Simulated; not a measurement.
# SnO: band-structure calculation

The run: band-structure calculation of SnO (Cmcm, 4 atoms in the cell). Method and program: DFT, PBE, plane waves, PAW, no spin polarisation.

The structure was built on a prototype by a generator. The geometry comes from this level: r2SCAN (a point of a series of strains). It belongs to a series of runs on one base structure; here: uniaxial_x strain -1.3%. Figures and captions count atoms from 1; the log counts them from 0 in places.

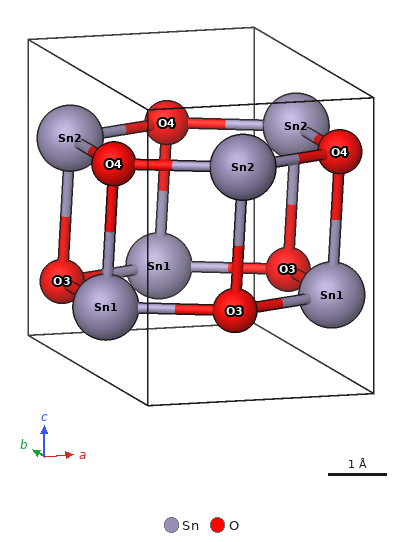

Figure 1. The structure as given in the input (ball-and-stick view of the cell 2 times as large as that of the calculation, set on its symmetry axes, seen slightly off an axis; atoms are numbered from 1 in the order of the input). Near neighbours in the crystal (not all of them lie inside the picture): Sn has 5 O at 2.25 to 2.64 Å; O has 5 Sn at 2.25 to 2.64 Å.

Results in brief:

- outcome: converged
- space group (tolerance 0.01 Å): Cmcm (63)
- electrons treated: 40
- free energy: −13181.5004 eV
- Fermi energy: 9.354 eV
- band gap: 0.62 eV
- pressure: 3.53 GPa
- largest force (length of the vector): 0.187 eV/Å
- hardware: 4 threads of an x86-64 CPU, shared host
- wall time: 15 s (CPU time 41 s)
- peak memory: 0.56 GiB

The input:
```yaml
crystal:
  lattice:
    - [4.0710427221, 0.0, 0.0]
    - [-2.035521361, 3.5727872084, 0.0]
    - [0.0, 0.0, 5.1854029691]
  atoms:
    - { symbol: Sn, position: [0.3511104838, 0.7022209675, 0.25] }
    - { symbol: Sn, position: [0.6488895162, 0.2977790325, 0.75] }
    - { symbol: O, position: [0.7156805601, 0.4313611203, 0.25] }
    - { symbol: O, position: [0.2843194399, 0.5686388797, 0.75] }
kpoints:
  mp_grid: { grid: [12, 12, 6] }
  band_path:
    path:
      - [0.0, 0.0, 0.0]
      - [0.5, 0.0, 0.0]
      - [0.3333333333, 0.3333333333, 0.0]
      - [0.0, 0.0, 0.5]
      - [0.5, 0.0, 0.5]
      - [0.3333333333, 0.3333333333, 0.5]
    npoints: 1
hamiltonian:
  xc: pbe
scf:
  occupations: { method: fermi_dirac, width: 0.02 }
  n_extra_bands: 5
output:
  forces: true
  stress: true
  eigenvalues: true
  write_density: true
  write_potential: true
  elf: true
  volumetric_format: npy
```

Launched with:
```bash
dft run input.yaml --threads 4 --pin off --max-ram 3686MiB --backend cpu --events-out ev --progress --plain --runs-dir out
```

What the program printed:
```
scf.n_extra_bands = 5 over 20 filled bands (N_el = 40.0): the run solves 25 bands
Engine: dft, x86_64-unknown-linux-gnu
Pseudopotentials: kind: paw
Pseudopotential: Sn, paw, valence charge 14, recommended cutoff 420 eV (normal), Sn.paw
Pseudopotential: O, paw, valence charge 6, recommended cutoff 420 eV (normal), O.paw
Functional definition: PBE
  parameter kappa = 0.804
  parameter beta = 0.06672455060314922
  exchange = pbe_x(kappa = kappa, mu = beta*pi^2/3)
  correlation = pbe_c(beta = beta)
Crystal: 4 atoms, lattice volume = 75.422 Å³
Basis set: ecut = 420 eV, 1441 PW (Γ), exchange–correlation on 60×60×72 points (8 copies of the dense FFT grid, shifted against one another)
Bands: 25, of which v1, the nominal top of the filled ones, is band 20 counted from 1 (19 counted from 0)
Symmetry: 8 space group operations
Space group: Cmcm (ITA 63), of the structure as read, at distance tolerance 4.2e-5 Å
k-points: 172 of 864
Non-local potential: Sn, projectors of the file, l = 0: 2, l = 1: 2, l = 2: 2, l = 3: 2
Non-local potential: O, projectors of the file, l = 0: 2, l = 1: 2, l = 2: 1
PAW form: soft (Blöchl's): semilocal exchange-correlation on the pseudo side does not see the compensation charge
PAW one-centre angular grid: Sn, 590 points (default); XC on 64 Gauss nodes
PAW one-centre angular grid: O, 110 points (default); XC on 64 Gauss nodes
Initial density: superposition of atomic densities (neutral atoms: chi_scale 0, normalization atom), corrected by the library's trained network
Initial wavefunctions: pseudopotential atomic-orbital guess
Functional: x = pbe(κ = 0.804, μ = 0.2195149727645171), c = pbe(β = 0.06672455060314922)
SCF iter   1: F=—  HF=-13181.502024 eV  |F-HF|=—  |Δ(HF+E_count)|=         —  Δρ=4.31e-3  dr2=1.19e-2  ethr=1.77e-3  ⟨swp⟩=6.5  Hψ=20510  notcnv=0
preconditioner: auto → Resta (q_TF=auto, 2.455 Å⁻¹)  ε∞=3.4  [insulator: Δε(μ)=0.587 eV  Ē_g=17.603 eV  σ=0.020 eV  W_gap=1.00  n_scr=22 (ndim 8)  ℏωp=27.0 eV  f_vac=0.054  D(μ)=0.00/eV (n_scr^D=0)  ε∞_Penn≈3.4]
SCF iter   2: F=—  HF=-13181.500393 eV  |F-HF|=—  |Δ(HF+E_count)|=   1.63e-3  Δρ=2.66e-3  dr2=4.44e-3  ethr=2.98e-5  ⟨swp⟩=2.3  Hψ=7998  notcnv=0  defer=153
SCF iter   3: F=—  HF=-13181.499940 eV  |F-HF|=—  |Δ(HF+E_count)|=   4.53e-4  Δρ=1.06e-3  dr2=6.00e-4  ethr=1.11e-5  ⟨swp⟩=2.0  Hψ=5811  notcnv=0  defer=153
SCF iter   4: F=—  HF=-13181.500465 eV  |F-HF|=—  |Δ(HF+E_count)|=   5.25e-4  Δρ=2.15e-4  dr2=4.43e-5  ethr=1.50e-6  ⟨swp⟩=2.0  Hψ=6150  notcnv=0  defer=153
SCF iter   5: F=—  HF=-13181.500430 eV  |F-HF|=—  |Δ(HF+E_count)|=   3.51e-5  Δρ=8.51e-5  dr2=6.96e-6  ethr=1.11e-7  ⟨swp⟩=2.0  Hψ=7571  notcnv=0  defer=153
SCF iter   6: F=—  HF=-13181.500440 eV  |F-HF|=—  |Δ(HF+E_count)|=   9.63e-6  Δρ=2.34e-5  dr2=6.40e-7  ethr=1.74e-8  ⟨swp⟩=3.0  Hψ=7576  notcnv=0  defer=153
SCF iter   7: F=-13181.500440 eV  HF=-13181.500440 eV  |F-HF|=1.36e-8  |Δ(HF+E_count)|=   5.99e-7  Δρ=4.67e-6  dr2=2.56e-8  ethr=2.50e-10  ⟨swp⟩=13.1  Hψ=31537  notcnv=0
SCF 1 converged in 7 iterations: F = -13181.500440 eV  dr2 = 2.56e-8
  greatest PAW one-centre occupation: 0.993 electrons in one spin orbital (limit 2), on the Sn atom at site 1 (counted from 0), in its partial waves of l = 2
NSCF: frozen V_eff on 6 k-points
SCF converged after 7 iterations
Free energy (F): -13181.500440 eV
Harris-Foulkes:  -13181.500440 eV  (|F-HF|=1.36e-8)
Internal energy: -13181.500440 eV  (E = F + TS)
E sigma→0 (E₀):  -13181.500440 eV
Fermi energy:    9.353646 eV
--- Per-component energies (eV) ---
  E_band       = -210.764548
  E_kinetic    = 718.736111
  E_local      = -2577.690531  (includes V_loc(G=0)·N_el)
  E_nonlocal   = 30.272219
  E_hartree    = 1384.161636
  E_xc         = -914.643950
  E_vxc        = -381.907162  (∫ρ·V_xc dr)
  E_paw        = -8580.155124  (= ΣΔE_a)
  E_vpaw       = -768.501296  (= ΣTr[D̂ρ^β])
  E_aug_tail   = 0.004649  (compensation charges beyond the density's cutoff)
  E_ewald      = -3242.185450
  E_smearing   = -0.000000  (= −TS)
  E_closure    = 0.000000  (closes the sum)
  Σ components = -13181.500440   (vs F -13181.500440, Δ=0.00e0)
--- Forces (eV/Å), atoms counted from 1 ---
  atom   1  Sn     0.00000000     0.14610675     0.00000000
  atom   2  Sn    -0.00000000    -0.14610675     0.00000000
  atom   3  O     -0.00000000    -0.18661492     0.00000000
  atom   4  O      0.00000000     0.18661492     0.00000000
  max |Σ_I F_I| component: 8.33e-17 eV/Å
--- Stress (GPa, compression-positive) ---
        2.503736       0.000000       0.000000
        0.000000       7.495419       0.000000
        0.000000       0.000000       0.584158
  P = ⅓ Tr σ = 3.5278 GPa (35.278 kbar)
--- Band table (eV; the first three rows and the last of 172) ---
  k-point 0: bands = ["-12.7302", "-12.5895", "-12.5197", "-12.5010", "-12.4854", "-12.4853", "-12.4853", "-12.4839", "-12.4564", "-12.4404", "-9.6718", "-8.6475", "2.6904", "2.8521", "4.1198", "4.6005", "5.1662", "5.4836", "6.0411", "6.1166", "11.8647", "11.9353", "12.6839", "13.0636", "15.3351"]
  k-point 1: bands = ["-12.7155", "-12.5815", "-12.5366", "-12.5028", "-12.4963", "-12.4930", "-12.4899", "-12.4637", "-12.4547", "-12.4357", "-9.6162", "-8.7295", "2.5816", "2.6135", "4.1856", "4.9909", "5.0921", "5.4407", "6.2379", "6.3185", "11.5763", "11.9248", "12.7865", "13.2060", "15.0198"]
  k-point 2: bands = ["-12.6767", "-12.5764", "-12.5595", "-12.5135", "-12.5062", "-12.5048", "-12.4840", "-12.4577", "-12.4450", "-12.4306", "-9.4548", "-8.9432", "2.3212", "2.3691", "4.3690", "4.8924", "5.4299", "5.4650", "6.6932", "6.7897", "11.2500", "12.0904", "13.1038", "13.1164", "13.5383"]
  k-point 171: bands = ["-12.6007", "-12.6007", "-12.5299", "-12.5299", "-12.5066", "-12.5066", "-12.4702", "-12.4702", "-12.4253", "-12.4253", "-8.9939", "-8.9939", "0.8164", "0.8164", "4.3145", "4.3145", "5.9267", "5.9267", "8.2695", "8.2695", "10.5839", "10.5839", "11.9872", "11.9872", "14.6014"]
```

File rho_z.tsv:
```
# z_ang	rho[e/angstrom^3]
# format = dft-planar-average/11
# lattice	4.071042722	-0.000000000	0.000000000
# lattice	-2.035521361	3.572787208	0.000000000
# lattice	0.000000000	0.000000000	5.185402969
# sites	4
# site	50	0.000000000	2.508886090	1.296350742
# site	50	2.035521361	1.063901118	3.889052227
# site	8	2.035521361	1.541161493	1.296350742
# site	8	0.000000000	2.031625716	3.889052227
0.000000	9.305171e-2
0.144039	1.008153e-1
0.288078	1.262804e-1
0.432117	1.780820e-1
0.576156	2.733075e-1
0.720195	4.369001e-1
0.864234	6.871301e-1
1.008273	9.924430e-1
1.152312	1.253343e0
1.296351	1.356692e0
1.440390	1.253343e0
1.584429	9.924430e-1
1.728468	6.871301e-1
1.872507	4.369001e-1
2.016546	2.733075e-1
2.160585	1.780820e-1
2.304624	1.262804e-1
2.448663	1.008153e-1
2.592701	9.305171e-2
2.736740	1.008153e-1
2.880779	1.262804e-1
3.024818	1.780820e-1
3.168857	2.733075e-1
3.312896	4.369001e-1
3.456935	6.871301e-1
3.600974	9.924430e-1
3.745013	1.253343e0
3.889052	1.356692e0
4.033091	1.253343e0
4.177130	9.924430e-1
4.321169	6.871301e-1
4.465208	4.369001e-1
4.609247	2.733075e-1
4.753286	1.780820e-1
4.897325	1.262804e-1
5.041364	1.008153e-1
```

File v_z.tsv:
```
# z_ang	v_es[eV]	v_tot[eV]
# format = dft-planar-average/11
# xc	pbe
# density_cutoff_ev	1680
# datasets	Sn=:simpson_from_first_knot:soft	O=:simpson_from_first_knot:soft
# lattice	4.071042722	-0.000000000	0.000000000
# lattice	-2.035521361	3.572787208	0.000000000
# lattice	0.000000000	0.000000000	5.185402969
# sites	4
# site	50	0.000000000	2.508886090	1.296350742
# site	50	2.035521361	1.063901118	3.889052227
# site	8	2.035521361	1.541161493	1.296350742
# site	8	0.000000000	2.031625716	3.889052227
0.000000	9.992939e0	3.052564e0
0.144039	9.807153e0	2.783100e0
0.288078	9.157811e0	1.765347e0
0.432117	8.079536e0	-7.334301e-3
0.576156	6.926262e0	-2.148747e0
0.720195	5.690453e0	-4.604523e0
0.864234	4.757519e0	-6.795157e0
1.008273	4.372403e0	-8.267809e0
1.152312	4.253115e0	-9.121776e0
1.296351	4.243659e0	-9.394574e0
1.440390	4.253115e0	-9.121776e0
1.584429	4.372403e0	-8.267809e0
1.728468	4.757519e0	-6.795157e0
1.872507	5.690453e0	-4.604523e0
2.016546	6.926262e0	-2.148747e0
2.160585	8.079536e0	-7.334301e-3
2.304624	9.157811e0	1.765347e0
2.448663	9.807153e0	2.783100e0
2.592701	9.992939e0	3.052564e0
2.736740	9.807153e0	2.783100e0
2.880779	9.157811e0	1.765347e0
3.024818	8.079536e0	-7.334301e-3
3.168857	6.926262e0	-2.148747e0
3.312896	5.690453e0	-4.604523e0
3.456935	4.757519e0	-6.795157e0
3.600974	4.372403e0	-8.267809e0
3.745013	4.253115e0	-9.121776e0
3.889052	4.243659e0	-9.394574e0
4.033091	4.253115e0	-9.121776e0
4.177130	4.372403e0	-8.267809e0
4.321169	4.757519e0	-6.795157e0
4.465208	5.690453e0	-4.604523e0
4.609247	6.926262e0	-2.148747e0
4.753286	8.079536e0	-7.334301e-3
4.897325	9.157811e0	1.765347e0
5.041364	9.807153e0	2.783100e0
```

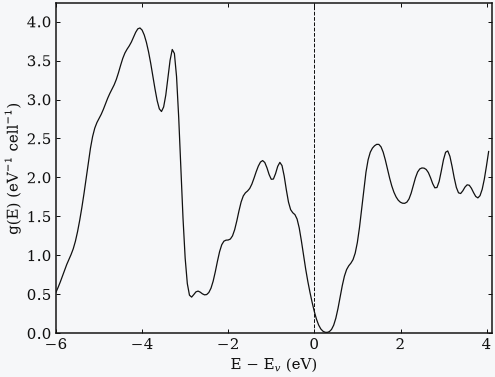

Figure 2. Density of states (the curve is built from the levels of the k mesh with Gaussians 0.3 eV wide, which also blur the band edges), with energies from the valence-band top. There is a gap of 0.62 eV on the k-point mesh. Small ripples come from the finite k-point mesh.

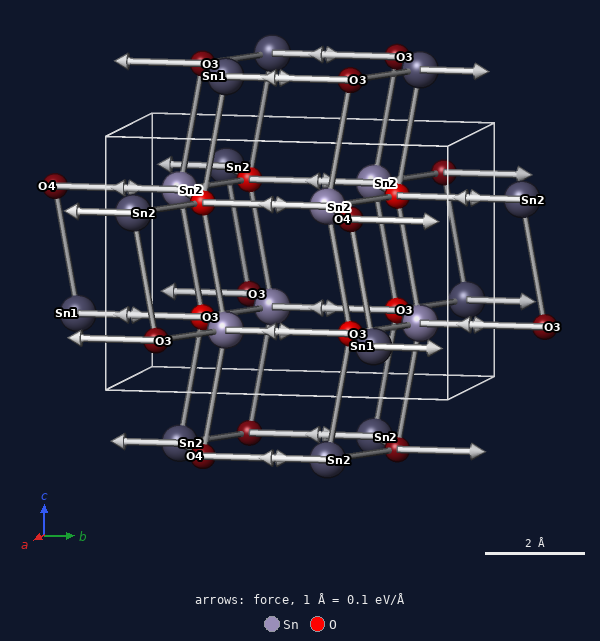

Figure 3. Forces on the atoms as white arrows (ball-and-stick view of the cell 2 times as large as that of the calculation, set on its symmetry axes, seen slightly off an axis; neighbours outside the cell are drawn fainter; atoms are numbered from 1 in the order of the input). The largest act on O3, O4 (0.19 eV/Å); Sn1, Sn2 (0.15 eV/Å). The geometry is not a stationary point of this energy.

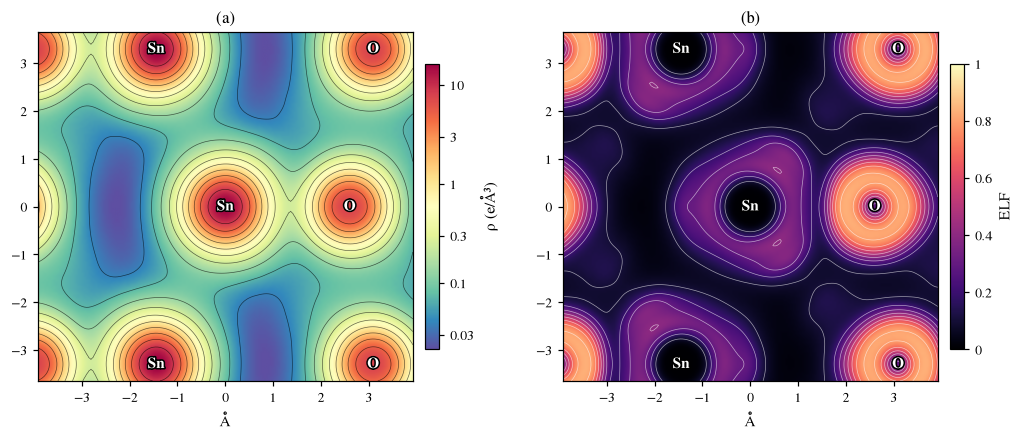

Figure 4. (a) valence charge density (pseudo); (b) ELF on the (101) plane of the conventional cell. The section cuts through Sn and O sites. Away from the nuclei the density in this plane falls to 0.02 e/Å³ at its lowest. In a PAW calculation such maps are meaningful between the atoms, not at the nuclei.

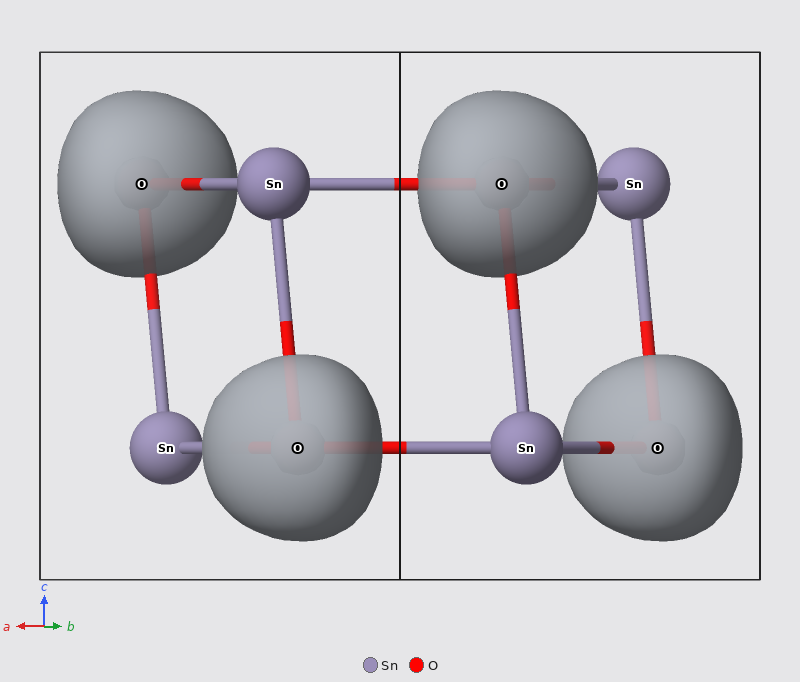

Figure 5. Isosurface of the ELF at 0.6 (grey), seen along [110]. Only the valence region is drawn (cores and ρ < 0.01 e/Å³ removed). Sticks mark near contacts. The outline is the cell set on symmetry axes. Along the contacts the grid gives the following. Sn–O (2.25 Å): the ELF peaks at about 0.80 in the valence shell of O, 0.6 Å from its nucleus, and drops to about 0.20 between the two atoms.
